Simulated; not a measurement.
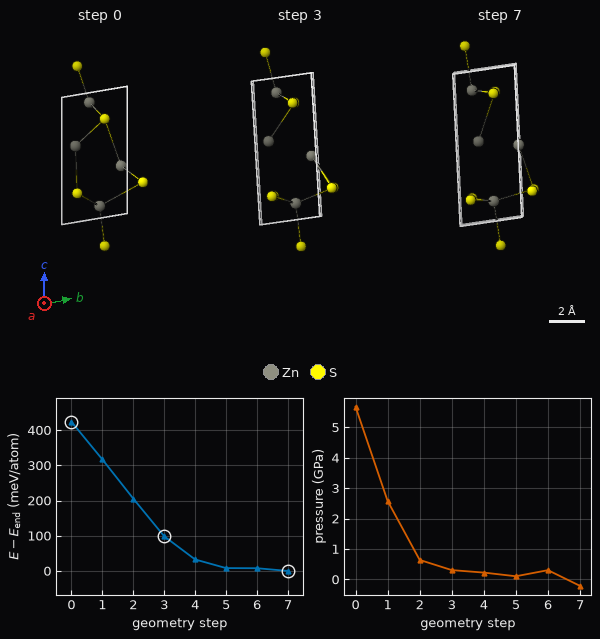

Frames of a relaxation of crystalline Zn2S (a generated structure, set up in P1) (coarse preliminary run), marked on the history of the run. Style: ball-and-stick. Shown: the cell of the calculation, reduced to other axes, along the a axis. Lengths and directions refer to the drawn axes.

The calculation used DFT PBE, scalar-relativistic, plane waves, PAW. (plane-wave cutoff 420 eV; k-point mesh 6 × 6 × 6; occupations gaussian; smearing width 0.2 eV; no spin polarisation; cell and atoms relaxed; force threshold 0.025 eV/Å; at most 60 steps)

> Describe the path.

The run was cut off at its time limit before the relaxation converged, so the last structure is only a point on the way. The largest move relative to the cell is that of a Zn atom, 0.90 Å along [−1 1 1]. By element the largest moves are Zn 0.90 Å, S 0.62 Å. The volume changes by +7.4 %, with a 4.313 → 4.032 Å (−6.5 %), b 4.378 → 4.044 Å (−7.6 %), c 7.535 → 8.872 Å (+17.8 %), α 74.5° → 80.1°, β 75.1° → 80.8°, γ 60.5° → 63.3°. Some distances before and after: S–Zn 3.284 → 2.404 Å, S–Zn 2.886 → 3.759 Å, Zn–Zn 2.424 → 3.250 Å, S–Zn 2.282 → 3.014 Å. New near contacts form: S–Zn (3.28 → 2.40 Å). Among the angles between lasting bonds that change: S–Zn–S 128.0° → 98.0°, Zn–S–Zn 57.5° → 82.2°, Zn–S–Zn 61.3° → 82.0°. The space group stays P1 (No. 1). After 7 geometry steps the energy has fallen by 424 meV per atom. Largest force component: 1.5 eV/Å at the start, 0.05 eV/Å at the end. The pressure goes from 5.68 to −0.21 GPa. From step 0 to 3: a Zn atom moves most (0.37 Å), volume +3.0 %, energy −326 meV per atom. From step 3 to 7: a Zn atom moves most (0.59 Å), volume +4.2 %, energy −98.5 meV per atom.

| step | E − E(0), meV/atom | largest force component, eV/Å | pressure, GPa | volume, Å³/atom |
| --- | --- | --- | --- | --- |
| 0 | 0.00 | 1.5342 | 5.68 | 19.675 |
| 1 | -107.13 | 1.0430 | 2.58 | 20.072 |
| 2 | -218.51 | 0.6795 | 0.64 | 20.274 |
| 3 | -325.71 | 0.4847 | 0.31 | 20.271 |
| 4 | -391.59 | 0.3492 | 0.23 | 20.430 |
| 5 | -416.12 | 0.1129 | 0.10 | 21.181 |
| 6 | -416.47 | 0.1411 | 0.30 | 20.892 |
| 7 | -424.20 | 0.0497 | -0.21 | 21.125 |

Timing: the PBE cell relaxation behind this (6 atoms in its input) was stopped at its time limit after 5.5 min of wall time on one thread of Intel Xeon Platinum 8488C (Sapphire Rapids), with a peak memory of 0.66 GiB. Launch command: `dft run input.yaml --threads 1 --pin off --max-ram 2048MiB --backend cpu --events-out ev --progress --plain --runs-dir out`. The host was shared, and the program was a development build.
